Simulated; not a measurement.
```
Se
1.0
     6.12597    0.00000    0.00000
     0.00000    6.12597    0.00000
     0.00000    0.00000    6.12597
Se
8
Direct
  0.75000 0.25000 0.25000
  0.25000 0.75000 0.25000
  0.25000 0.25000 0.75000
  0.75000 0.75000 0.75000
  0.50000 0.00000 0.00000
  0.00000 0.50000 0.00000
  0.00000 0.00000 0.50000
  0.50000 0.50000 0.50000
```

Space group Fd-3m; set up as Se, diamond; a generated structure, not necessarily the stable one; changed on purpose from its base cell (volume × 0.88); computed pressure about 6 GPa in this cell.

Computed with an electronic-structure code, DFT, revPBE, plane waves (420 eV) with PAW, scalar-relativistic.

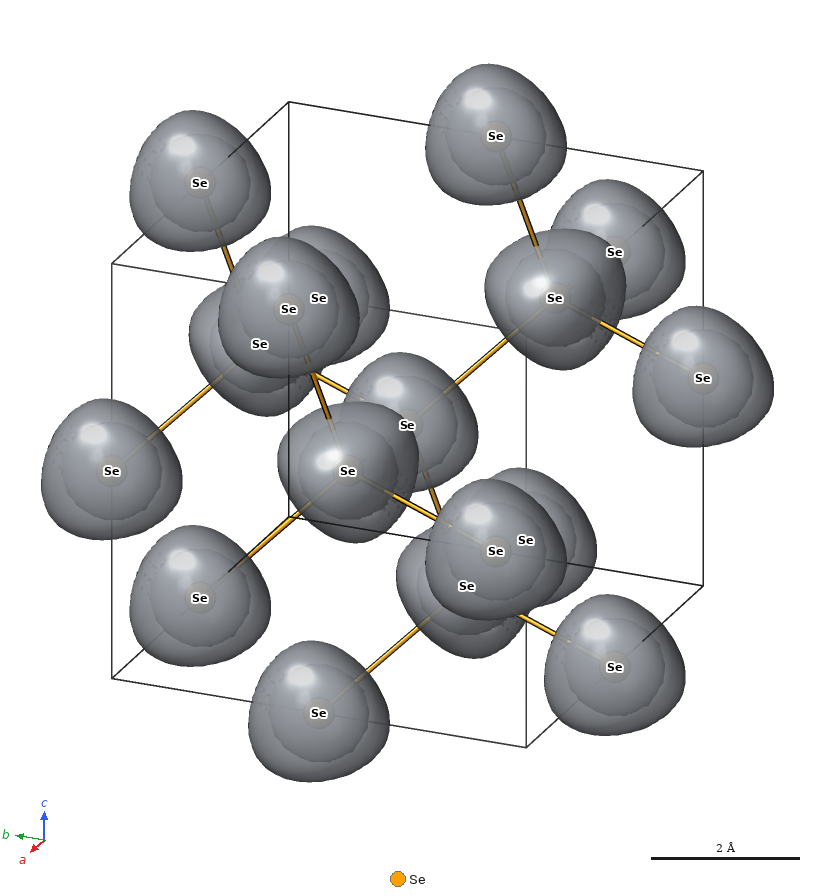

Se. Isosurface of the electron localisation function at 0.75 (grey), seen at an oblique angle. Core shells and regions of very low density are left out. Sticks mark near contacts.

Core electrons are frozen (PAW), and the valence fields are smoothed inside the atomic spheres.

Describe the localisation domains.

Answer. The surface consists of eight regions wrapped around Se (the valence shell of each), counted in one cell of 8 atoms. Any copies at cell faces, edges or corners count once.

Values along some short contacts:
Se–Se (2.65 Å): the ELF is about 0.45 at the midpoint.

The revPBE equation of state behind this (2 atoms in its input) took 3.1 s of wall time on 2 threads (processor not recorded). The program was a development build.
